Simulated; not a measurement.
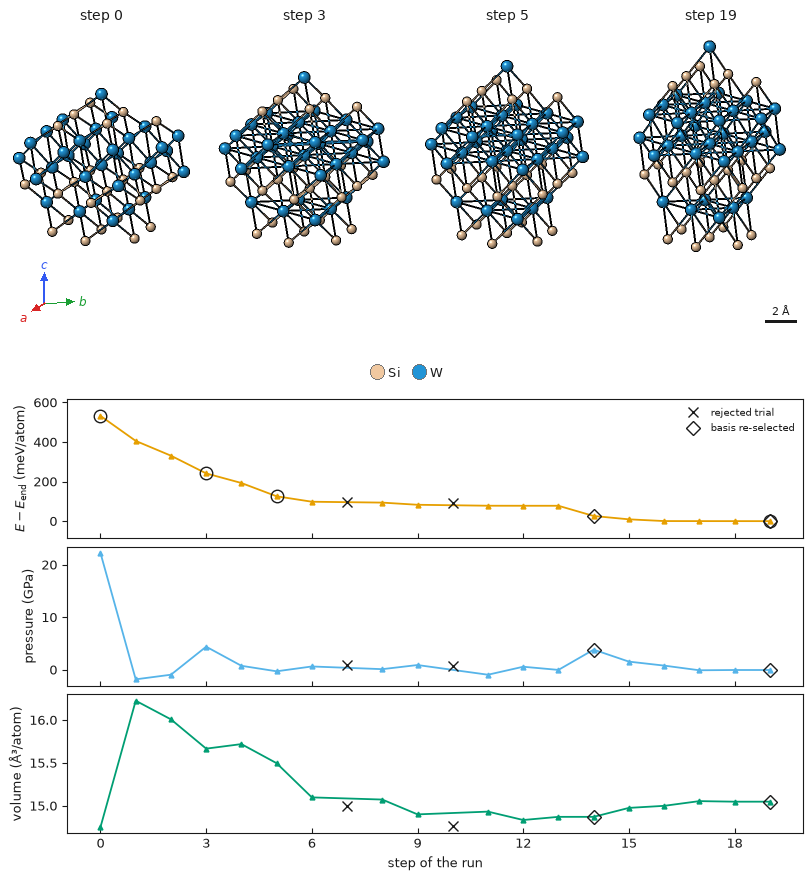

Frames of a relaxation of crystalline Si2W3 (built on the tetradymite_166 type) (coarse preliminary run), marked on the history of the run. A ball-and-stick model of the atoms within 5.8 Å of the atom that moves most (axes of the conventional cell (3 times the calculation's cell)), seen slightly off an axis. Lengths and directions refer to the drawn axes.

Case: tetradymite type (R-3m, No. 166).

All numbers below come from an electronic-structure code, DFT PBE, scalar-relativistic, plane waves, PAW. Settings: plane-wave cutoff 420 eV; k-point mesh 6 × 6 × 6; occupations gaussian; smearing width 0.1 eV; no spin polarisation; cell and atoms relaxed; force threshold 0.04 eV/Å; at most 70 steps.

### Describe the path.

The largest moves relative to the cell, 0.21 Å, are those of W atoms. By element the largest moves are W 0.21 Å, Si 0.03 Å. The volume changes by +2.0 %, with a = b 3.325 → 2.827 Å (−15.0 %), c 23.117 → 32.624 Å (+41.1 %). Near-neighbour distances that change, for instance: W–W 3.325 → 2.827 Å, Si–Si 3.325 → 2.827 Å, Si–W 2.330 → 2.658 Å, Si–W 2.462 → 2.699 Å. Bond angles that change, for instance: Si–W–Si 91.0° → 64.2°, W–Si–W 91.0° → 64.2°, W–Si–W 91.9° → 116.3°. The space group stays R-3m (No. 166). Over 15 accepted moves (19 points after the start) the energy falls by 532 meV per atom. Largest force component: 2.1 eV/Å at the start, 0.016 eV/Å at the end. The pressure goes from 22.23 to −0.05 GPa. The line search rejected the trial steps at points 7, 10 of the run, counted from 0. The SCF was repeated twice at an unchanged geometry on a basis and grid sized afresh for the cell, which shifted the energy by 51.7 meV per atom at most. Energy changes below include the shifts from bases selected anew. From step 0 to 3: W atoms move most (0.24 Å), volume +6.2 %, energy −291 meV per atom. From step 3 to 5: Si atoms move most (0.02 Å), volume −1.1 %, energy −116 meV per atom. From step 5 to 19: W atoms move most (0.08 Å), volume −2.9 %, energy −126 meV per atom.

The PBE cell relaxation behind this (5 atoms in its input) took 87 s (wall time) on one thread of Arm Neoverse V2, with a peak memory of 0.36 GiB. Launch command: `dft run input.yaml --threads 1 --pin off --max-ram 2560MiB --backend cpu --events-out ev --progress --plain --runs-dir out`. The host was shared with other jobs. The program was a development build.
